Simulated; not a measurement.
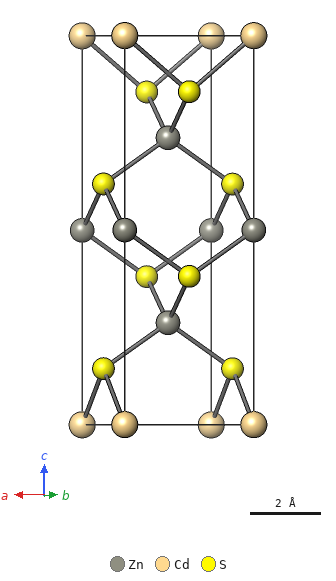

Lattice vibrations of a crystal of Zn₃CdS₄ (a generated structure), at the zone centre. Style: ball-and-stick. Shown: the cell of the calculation, from a free direction.

The calculation used DFT PBE, scalar-relativistic, plane waves, PAW.

The input:
```yaml
crystal:
  lattice:
    - [3.9176158089, 0.0, 0.0]
    - [0.0, 3.9176158089, 0.0]
    - [0.0, 0.0, 11.2139209696]
  atoms:
    - { symbol: Zn, position: [0.5, 0.5, 0.2622324181] }
    - { symbol: Zn, position: [0.0, 0.0, 0.5] }
    - { symbol: Zn, position: [0.5, 0.5, 0.7377675819] }
    - { symbol: Cd, position: [0.0, 0.0, 0.0] }
    - { symbol: S, position: [0.5, 0.0, 0.3811531476] }
    - { symbol: S, position: [0.0, 0.5, 0.6188468524] }
    - { symbol: S, position: [0.5, 0.0, 0.8558340809] }
    - { symbol: S, position: [0.0, 0.5, 0.1441659191] }
basis:
  ecutwfc: 420
kpoints:
  mp_grid: { grid: [8, 8, 4] }
hamiltonian:
  xc: pbe
scf:
  occupations: { method: fixed }
output:
  eigenvalues: true
phonons:
  method: dfpt
  dielectric: true
  rigid_motions: translations
  eigenvectors: true
  qmesh: [2, 2, 1]
  temperatures: { t_max: 1000, t_step: 100 }
  qpath:
    path:
      - [[0.0, 0.0, 0.0], [0.0, 0.5, 0.0], [0.5, 0.5, 0.0], [0.0, 0.0, 0.0], [0.0, 0.0, 0.5], [0.0, 0.5, 0.5], [0.5, 0.5, 0.5], [0.0, 0.0, 0.5]]
      - [[0.0, 0.5, 0.0], [0.0, 0.5, 0.5]]
      - [[0.5, 0.5, 0.0], [0.5, 0.5, 0.5]]
    npoints: 8
```

Run as
```bash
dft run input.yaml --threads 4 --pin off --max-ram 8192MiB --backend cpu --events-out ev --progress --plain --runs-dir out
```

Frequencies are those without the non-analytic (LO–TO) term.

### Give the spectrum at this point.

The calculation's cell holds 8 atoms, so there are 21 optical modes, in 14 levels. The optical modes span 7E + 4B₂ + 3A₁. No level is unstable.

```
level  symmetry  frequency (cm⁻¹)                    activity
    1         E                56  infrared- and Raman-active
    2         E                72  infrared- and Raman-active
    3         E                86  infrared- and Raman-active
    4        B₂               121  infrared- and Raman-active
    5        A₁               134                Raman-active
    6        B₂               190  infrared- and Raman-active
    7         E               240  infrared- and Raman-active
    8        B₂               252  infrared- and Raman-active
    9         E               261  infrared- and Raman-active
   10         E               269  infrared- and Raman-active
   11         E               285  infrared- and Raman-active
   12        A₁               300                Raman-active
   13        A₁               310                Raman-active
   14        B₂               311  infrared- and Raman-active
```

The modes drawn as arrows (one member of each degenerate set), 6 of the levels:

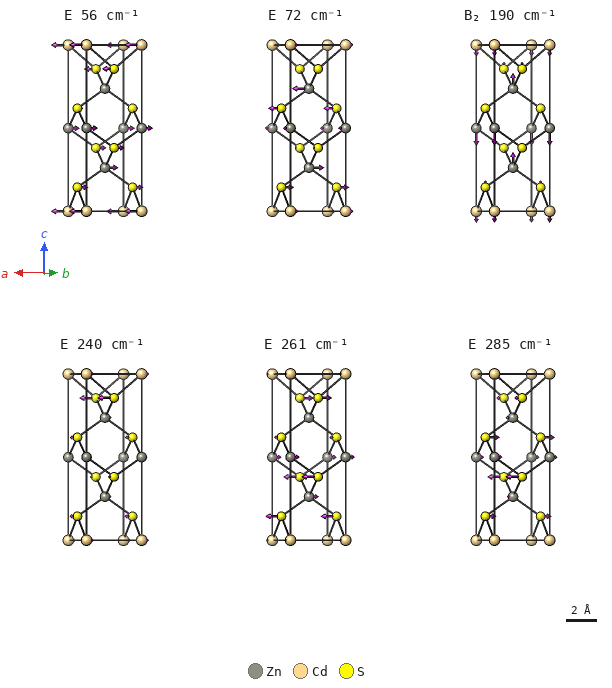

The PBE phonon run behind this took 19 min of wall time on 4 threads of Arm Neoverse V2, with a peak memory of 4.4 GiB. The host was shared with other jobs. The program was a development build.
